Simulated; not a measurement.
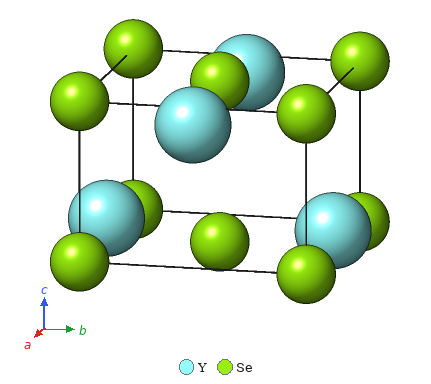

Shown here is a spheres-only view of the crystal, taken slightly off an axis. The lines enclose the conventional unit cell; boundary atoms appear with their images.

YSe, space group P4/nmm (No. 129), a = 5.562 Å, b = 5.562 Å, c = 3.938 Å, α = 90.00°, β = 90.00°, γ = 90.00°. Its origin is a structure type filled with these elements by a generator (whether the compound takes this form wasn't checked). Earlier steps of the study, as a rule a relaxation of our own, may have changed the cell and positions, so they can lie some per cent off the listed ones. It was the input of a calculation with the program.

This one geometry was computed with an electronic-structure code (DFT, plane waves, PAW) at four levels of theory: PBEsol, LDA, r2SCAN and PBE with spin-orbit coupling.

### Which level gives the highest pressure at this volume, and what does that say about its equilibrium volume?

Highest: r2SCAN (-0.1 GPa) and PBE with spin-orbit coupling (0.0 GPa), which points to the largest equilibrium volume. Lowest, with the smallest volume: LDA (-3.9 GPa). Levels within 0.5 GPa of each other can't be told apart.

### How does the band gap change with the level of theory?

All levels give a metal.

### Collect the results in a table.

| level | cutoff (eV) | k-mesh of the run's cell | gap (eV) | pressure (GPa) |
| --- | --- | --- | --- | --- |
| PBEsol | 420 | 8×8×6 | metal | -2.4 |
| LDA | 420 | 8×8×6 | metal | -3.9 |
| r2SCAN | 500 | 8×8×6 | metal | -0.1 |
| PBE with spin-orbit coupling | 420 | 8×8×6 | metal | 0.0 |

Gaps are taken on the k-mesh, the band path or extra points of each run.

Wall-clock times with 4 atoms in the input: PBEsol single point, 6.8 s; LDA single point, 6.9 s; r2SCAN single point, 21 s; PBE single point with spin-orbit coupling, 57 s. They ran on 2 threads of Arm Neoverse V2. Launch command: `dft run input.yaml --threads 2 --pin off --max-ram 2662MiB --backend cpu --events-out ev --progress --plain --runs-dir out`. The times give a sense of scale, and aren't a controlled comparison. The hosts were shared, and the program was a development build.
